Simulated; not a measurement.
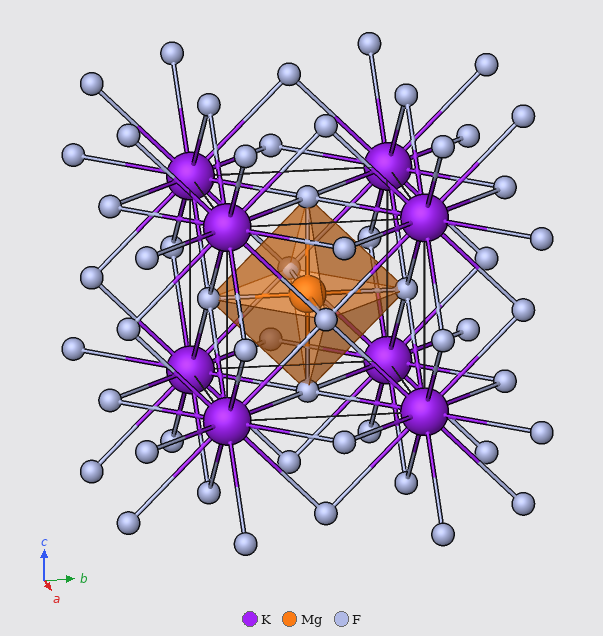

An orthographic polyhedral view of the structure, slightly off an axis. Atoms at the boundary of the conventional unit cell (the box) are drawn once for each face, edge or corner they touch. Some atoms of the next cells are drawn as well.

KMgF3, cubic perovskite, space group Pm-3m (No. 221), a = 3.980 Å, b = 3.980 Å, c = 3.980 Å, α = 90.00°, β = 90.00°, γ = 90.00°. Provenance: a structure type filled with these elements by a generator (whether the compound takes this form wasn't checked). Earlier steps of the study may have refined or changed the cell and positions. A calculation with the program used it as input.

This one geometry was computed with an electronic-structure code (DFT, plane waves, PAW) at six levels of theory: HSE06, PBE, dielectric-dependent PBE0 (fraction 1/eps_inf of PBE), LDA, LC-wPBE and r2SCAN. It was relaxed beforehand with r2SCAN.

### Which level gives the highest pressure at this volume, and what does that say about its equilibrium volume?

Highest: PBE (4.1 GPa), which points to the largest equilibrium volume. Lowest, with the smallest volume: LDA (-4.2 GPa). Levels within 0.5 GPa of each other can't be told apart.

### How does the band gap change with the level of theory?

LDA: a gap of 7.02 eV, indirect; PBE: a gap of 7.37 eV, indirect; r2SCAN: a gap of 8.30 eV, indirect; HSE06: a gap of 9.61 eV, indirect; dielectric-dependent PBE0 (fraction 1/eps_inf of PBE): a gap of 13.17 eV, indirect; LC-wPBE: a gap of 15.44 eV, indirect.

### Collect the results in a table.

| level | cutoff (eV) | k-mesh of the run's cell | gap (eV) | pressure (GPa) |
| --- | --- | --- | --- | --- |
| HSE06 | 420 | 4×4×4 | 9.61 | 1.4 |
| PBE | 420 | 6×6×6 | 7.37 | 4.1 |
| dielectric-dependent PBE0 (fraction 1/eps_inf of PBE) | 420 | 4×4×4 | 13.17 | -1.1 |
| LDA | 420 | 6×6×6 | 7.02 | -4.2 |
| LC-wPBE | 420 | 4×4×4 | 15.44 | 2.1 |
| r2SCAN | 500 | 6×6×6 | 8.30 | 0.0 |

Gaps are taken on the k-mesh, the band path or extra points of each run.

Timing: 6 timed runs behind this (inputs of 5 atoms) took 0.69 to 18 s of wall time each (median 4.9 s), on 4 threads of Arm Neoverse V2. Of these: LDA single point, 0.69 s; PBE band structure, 1.1 s; r2SCAN single point, 1.5 s; LC-wPBE single point, 8.3 s; HSE06 single point, 12 s. Launch command: `dft run input.yaml --threads 4 --pin off --max-ram 7372MiB --backend cpu --events-out ev --progress --plain --runs-dir out`. Each time covers all that its run computed. The hosts were shared, so the times are rough. The program was a development build.
